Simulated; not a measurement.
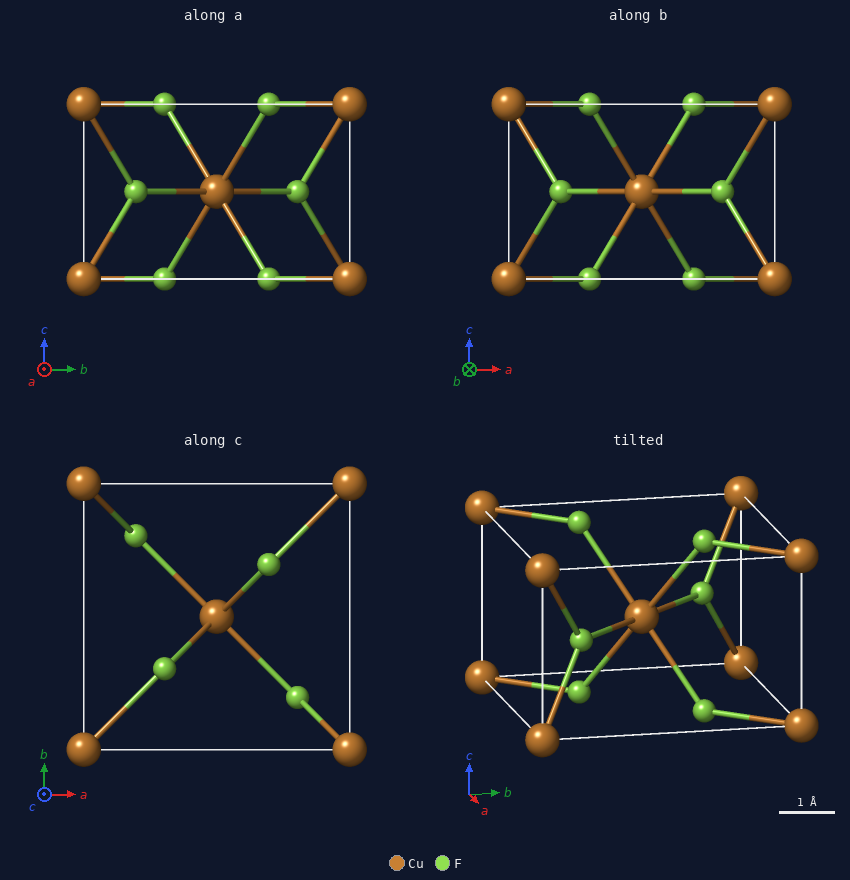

The crystal in a ball-and-stick representation, seen along the a axis, along the b axis, along the c axis and slightly off an axis. The lines enclose the conventional unit cell; boundary atoms appear with their images.

Lattice parameters: a = 4.8565 Å, b = 4.8565 Å, c = 3.1924 Å, α = 90.000°, β = 90.000°, γ = 90.000°.

Convert the drawing into a CIF with its space group and independent sites, with free fractional coordinates to two decimals.

```cif
data_structure
_symmetry_space_group_name_H-M 'P 42/m n m'
_symmetry_Int_Tables_number 136
_cell_length_a 4.8565
_cell_length_b 4.8565
_cell_length_c 3.1924
_cell_angle_alpha 90.000
_cell_angle_beta 90.000
_cell_angle_gamma 90.000
_cell_volume 75.30
loop_
_atom_site_label
_atom_site_type_symbol
_atom_site_symmetry_multiplicity
_atom_site_Wyckoff_symbol
_atom_site_fract_x
_atom_site_fract_y
_atom_site_fract_z
_atom_site_occupancy
Cu1 Cu 2 a 0.00 0.00 0.00 1
F1 F 4 f 0.30 0.30 0.00 1
```

The picture shows a generated cell, made by putting these elements into a known structure type (the compound may or may not exist in this form); the geometry isn't optimised. The program was used for an electronic-structure calculation on it.

At this level of theory the cell isn't at rest (stretched, at -15 GPa), so its distances can differ from those at equilibrium, the more so the softer the solid.

Timing: the run behind this (6 atoms in its input) took 44 s (wall time) on one thread (processor not recorded). The program was a development build.
